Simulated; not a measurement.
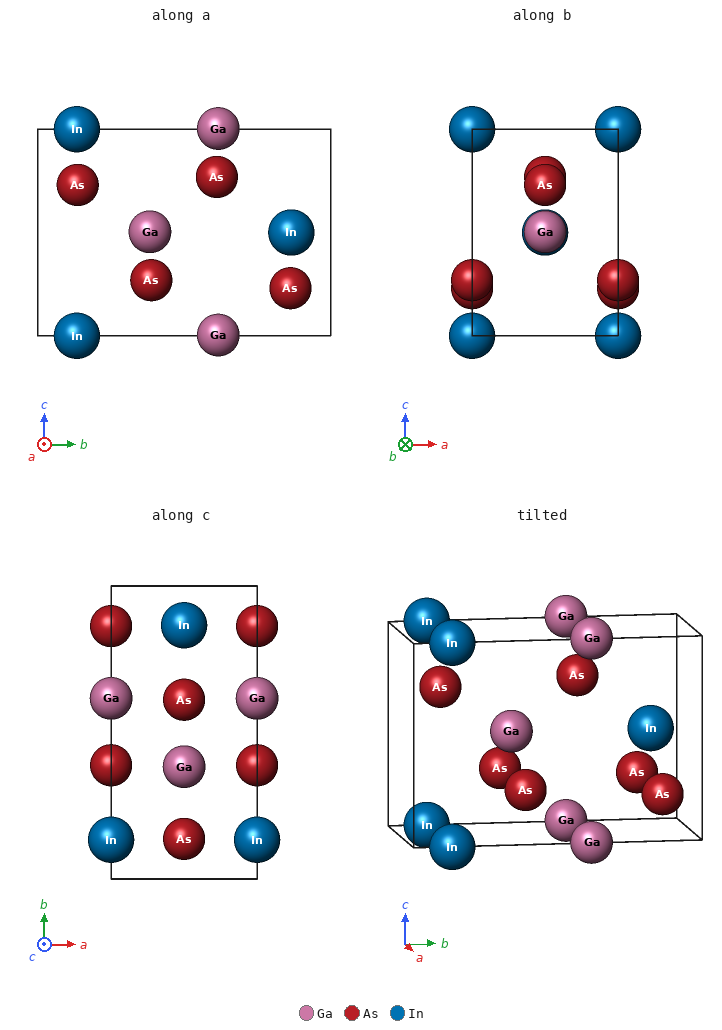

An orthographic spheres-only view of the structure, along the a axis, along the b axis, along the c axis and slightly off an axis. The conventional unit cell is drawn as a box.

Lattice parameters: a = 4.1564 Å, b = 8.3431 Å, c = 5.8802 Å, α = 90.000°, β = 90.000°, γ = 90.000°.

Question: Give the structure in the form of a CIF in P1 with every atom of the cell, with free fractional coordinates to two decimals.

Answer:
```cif
data_structure
_symmetry_space_group_name_H-M 'P 1'
_symmetry_Int_Tables_number 1
_cell_length_a 4.1564
_cell_length_b 8.3431
_cell_length_c 5.8802
_cell_angle_alpha 90.000
_cell_angle_beta 90.000
_cell_angle_gamma 90.000
_cell_volume 203.91
loop_
_atom_site_label
_atom_site_type_symbol
_atom_site_fract_x
_atom_site_fract_y
_atom_site_fract_z
_atom_site_occupancy
Ga1 Ga 0.00 0.62 0.00 1
As1 As 0.50 0.61 0.77 1
Ga2 Ga 0.50 0.38 0.50 1
As2 As 0.00 0.39 0.27 1
In1 In 0.00 0.13 0.00 1
As3 As 0.50 0.14 0.73 1
In2 In 0.50 0.87 0.50 1
As4 As 0.00 0.86 0.23 1
```

Provenance: a structure type filled with these elements by a generator (whether the compound takes this form wasn't checked). Earlier steps of the study may have refined or changed the cell and positions. The program was used for an electronic-structure calculation on it.
